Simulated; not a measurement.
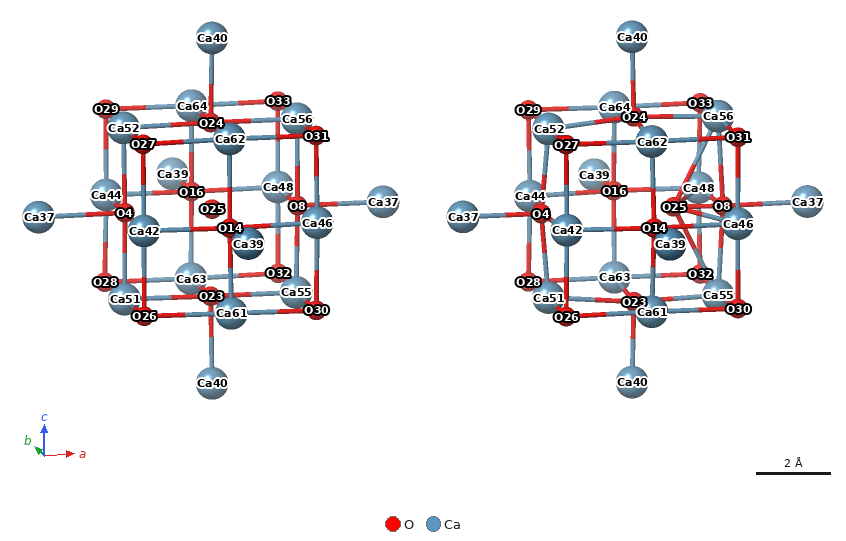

Two geometries of a defect cell of composition O₃₃Ca₃₁, drawn at one scale. One is the start of a relaxation, the other its converged end. A ball-and-stick model of the atoms within 5.0 Å of the atom that moves most (axes of the cell of the calculation (origin shifted)), seen slightly off an axis.

Level of theory: DFT, PBEsol, PAW, plane waves. Set-up: plane-wave cutoff 420 eV; k-point mesh 1 × 1 × 1; mesh shifted by (0.25, 0.25, 0.25); collinear spin; atoms relaxed in a fixed cell; force threshold 0.03 eV/Å; at most 80 steps.

**Which of the two is the end point?**

The right one is the relaxed one. The energy falls by 2.732 eV per cell of the calculation in 9 geometry steps. Largest force component: 0.98 eV/Å at the start, 0.02 eV/Å at the end. The atom that moves furthest is O25 (1.07 Å along +a). By element the largest moves are O 1.07 Å, Ca 0.11 Å. The cell stays as it was. Among the contacts that change: O8–O25 2.376 → 1.363 Å, O25–Ca46 3.379 → 2.764 Å, O25–Ca56 3.354 → 2.740 Å, O25–Ca48 3.347 → 2.758 Å. New near contacts form, among them: O25–Ca46 (3.38 → 2.76 Å), O25–Ca48 (3.35 → 2.76 Å), O25–Ca55 (3.35 → 2.78 Å), O25–Ca56 (3.35 → 2.74 Å). Among the angles between lasting bonds that change: Ca42–O4–Ca44 179.9° → 170.1°, Ca62–O24–Ca64 179.1° → 170.0°, Ca63–O16–Ca64 177.4° → 170.0°. The program noted that the starting moments weren't kept. The run may lie on a higher electronic state than the lowest, so the end point isn't shown to be the ground-state structure.

Time and hardware: the PBEsol relaxation behind this (64 atoms in its input) needed 12 s of wall time on one NVIDIA GB200 GPU, with 8 threads of Arm Neoverse V2. Command: `dft run in.yaml --threads 8 --pin off --max-ram 118750MiB --runs-dir r --events-out ev --progress --plain --backend cuda --devices 0, --max-vram 170GiB`. The host was shared, so the time is rough. The program was a development build.
